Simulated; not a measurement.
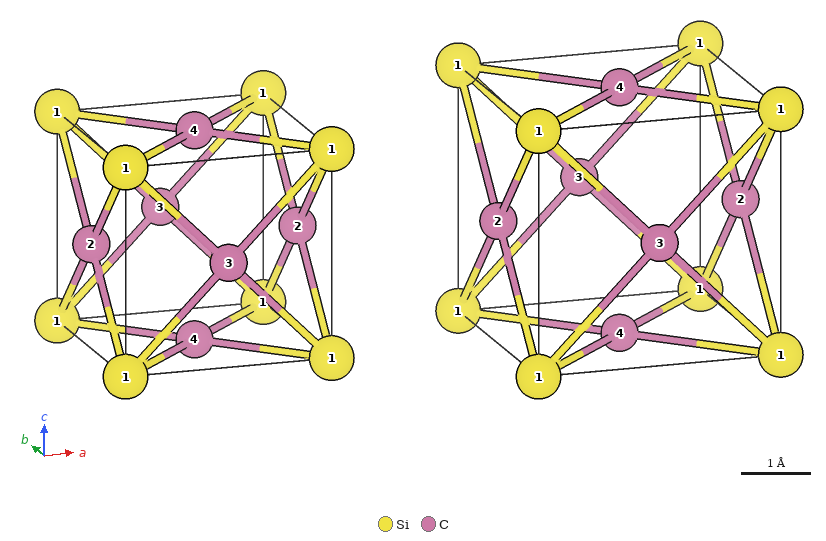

Two geometries of solid SiC₃ (a generated structure, set up in Pm-3m) (coarse preliminary run), drawn at one scale. One is the start of a relaxation, the other its converged end. A ball-and-stick model of the cell of the calculation, seen slightly off an axis.

All numbers below come from an electronic-structure code, DFT PBE, scalar-relativistic, plane waves, PAW. Set-up: plane-wave cutoff 420 eV; k-point mesh 4 × 4 × 4; occupations gaussian; smearing width 0.1 eV; no spin polarisation; cell and atoms relaxed; force threshold 0.04 eV/Å; at most 70 steps.

Q: Which geometry has the lower energy?

A: The left one is the relaxed one. Over 5 accepted moves (7 points after the start) the energy falls by 2.648 eV per cell of the calculation. All forces vanish by symmetry, so only the cell relaxes. The pressure goes from −25.76 to −0.04 GPa. At 2 points the geometry stayed and the basis and grid were re-selected for the new cell (energy shift of 7.7 meV per cell of the calculation at most each time). The atoms keep their places relative to the cell (all moves are under 0.005 Å). The volume changes by −38.3 %, with a = b = c 3.742 → 3.185 Å (−14.9 %). Among the contacts that change: Si1–C2 2.646 → 2.252 Å. The space group stays Pm-3m (No. 221). Cost: 5.7 s on 1 thread of Arm Neoverse V1, on a shared host, peak memory 0.27 GiB.

Limits of the set-up: the k-point mesh may be coarse for a cell with partly filled bands.
